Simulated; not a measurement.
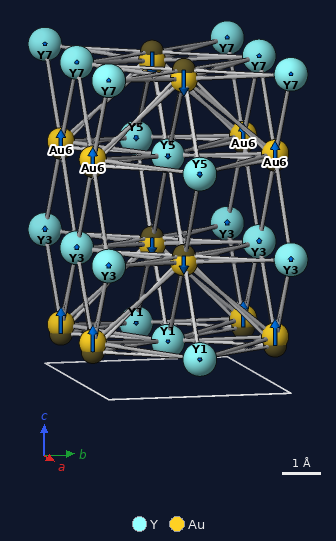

This is a relaxation of a slab of composition YAu (cut from the Pm-3m phase). The starting structure is drawn faded, the final one solid; blue arrows show the displacements, magnified 3 times.

The picture is a ball-and-stick view of the 2 × 1 repeat of the cell, outlined in the plane, without the vacuum, seen slightly off an axis.

The slab is the (1 1 0) face of YAu.

Method: DFT PBEsol, scalar-relativistic, plane waves, PAW.

Input file:
```yaml
crystal:
  lattice:
    - [3.5496977691, 0.0, 0.0]
    - [0.0, 5.0200307274, 0.0]
    - [0.0, 0.0, 22.5300460911]
  atoms:
    - { symbol: "Y", position: [0.0, 0.5, 0.3328887997] }
    - { symbol: Au, position: [0.5, 0.0, 0.3328887997] }
    - { symbol: "Y", position: [0.0, 0.0, 0.4442962666] }
    - { symbol: Au, position: [0.5, 0.5, 0.4442962666] }
    - { symbol: "Y", position: [0.0, 0.5, 0.5557037334] }
    - { symbol: Au, position: [0.5, 0.0, 0.5557037334] }
    - { symbol: "Y", position: [0.0, 0.0, 0.6671112003] }
    - { symbol: Au, position: [0.5, 0.5, 0.6671112003] }
basis:
  ecutwfc: 420
kpoints:
  mp_grid: { grid: [10, 7, 1] }
hamiltonian:
  xc: pbesol
scf:
  occupations: { method: gaussian, width: 0.1 }
output:
  forces: true
  eigenvalues: true
  write_density: true
  write_potential: true
  elf: true
  volumetric_format: npy
relax:
  adjacent_minimum: "off"
  f_tol: 0.02
  max_steps: 60
efield:
  axis: 3
  dipole_correction: true
  ramp_width: 0.04
```

Run as
```bash
dft run input.yaml --threads 2 --pin off --max-ram 5632MiB --backend cpu --events-out ev --progress --plain --runs-dir out
```

### Which element moves most?

Gold: up to 0.25 Å, against 0.06 Å for yttrium.

### What happened in the run?

The largest moves relative to the layer's centre, 0.25 Å, are those of Au2 and Au8. Au2 goes along the normal (+c). Largest moves by element: Au 0.25 Å, Y 0.06 Å. The cell doesn't change. Some distances before and after: Au2–Au4 3.550 → 3.266 Å, Au2–Y3 3.074 → 2.921 Å, Au6–Y7 3.074 → 2.967 Å, Au4–Y5 3.074 → 3.171 Å. Bond angles that change, for instance: Y1–Au2–Y1 180.0° → 169.3°, Au2–Y1–Au2 180.0° → 169.3°, Y1–Au2–Y3 109.5° → 115.0°. Over 4 accepted moves (5 points after the start) the energy falls by 0.194 eV per cell of the calculation. The largest force component goes from 0.63 to 0.0045 eV/Å. 1 step only repeated the SCF at the same geometry. The run took 4.6 min on 2 threads of Arm Neoverse V1, with other jobs on the host, peak memory 0.94 GiB.
